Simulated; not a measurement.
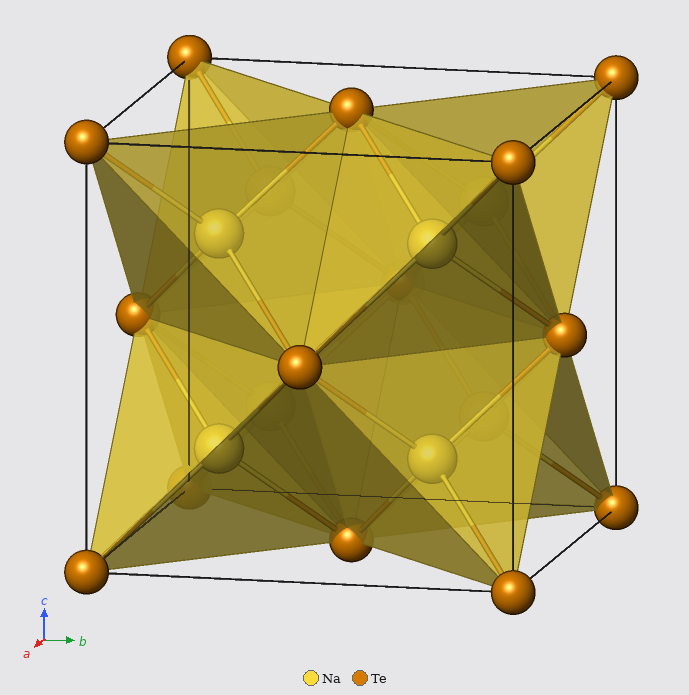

The figure gives a polyhedral picture of the atoms, viewed slightly off an axis. The lines enclose the conventional unit cell; boundary atoms appear with their images.

Na2Te, antifluorite, space group Fm-3m (No. 225), a = 7.328 Å, b = 7.328 Å, c = 7.328 Å, α = 90.00°, β = 90.00°, γ = 90.00°. The structure was taken from a structure based on an entry of the Crystallography Open Database. Earlier steps of the study, as a rule a relaxation of our own, may have changed the cell and positions, so they can lie some per cent off the listed ones. A calculation with the program used it as input.

This one geometry was computed with an electronic-structure code (DFT, plane waves, PAW) at four levels of theory: HSE06, r2SCAN, PBE with spin-orbit coupling and PBE.

**How does the band gap change with the level of theory?**

PBE with spin-orbit coupling: a gap of 1.80 eV, direct; PBE: a gap of 2.03 eV, direct; r2SCAN: a gap of 2.61 eV, direct; HSE06: a gap of 2.83 eV, direct.

**Collect the results in a table.**

| level | cutoff (eV) | k-mesh of the run's cell | gap (eV) | pressure (GPa) |
| --- | --- | --- | --- | --- |
| HSE06 | 420 | 4×4×4 | 2.83 | -0.3 |
| r2SCAN | 500 | 6×6×6 | 2.61 | -0.4 |
| PBE with spin-orbit coupling | 420 | 6×6×6 | 1.80 | 0.0 |
| PBE | 420 | 6×6×6 | 2.03 | 0.0 |

Gaps are taken on the k-mesh, the band path or extra points of each run.

Wall time of the runs with 3 atoms in the input: PBE single point, 23 s; r2SCAN single point, 39 s; PBE single point with spin-orbit coupling, 48 s; HSE06 single point, 3.5 min. They ran on one thread of Intel Xeon at 2.7 GHz. Each time covers all that its run computed. The hosts were shared, so the times are rough. The program was a development build.
